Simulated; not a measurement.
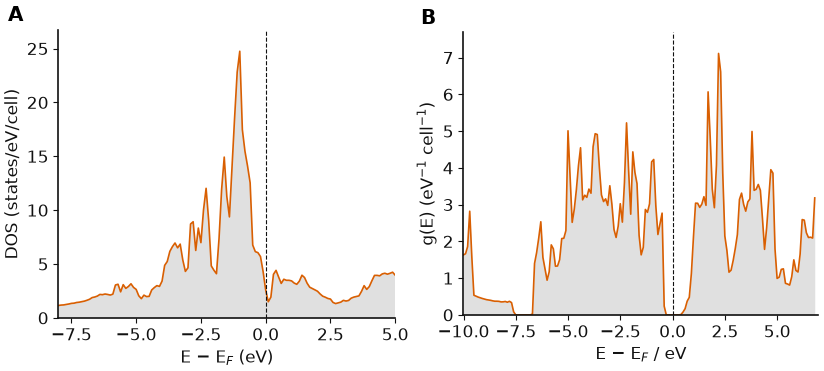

Two computed total densities of states (energies from the Fermi level, put mid-gap where there is a gap).

> Match each plot to its system.
1. Al4Co3Ru, space group P4/mmm, 8 atoms in the cell; PBE, no spin polarisation, the program
2. As2S3, space group P-3m1 (No. 164), 5 atoms in the cell; PBEsol, the program

A is 1 (Al4Co3Ru: metal, 8 atoms in the cell); B is 2 (As2S3: gap 0.8 eV, 5 atoms in the cell).

Cost: of two timed runs behind this, the shorter took 75 s of wall time and the longer 85 s, on one thread of AMD EPYC 9R45 (Zen 5) or Arm Neoverse V2. Shared hosts; development build.
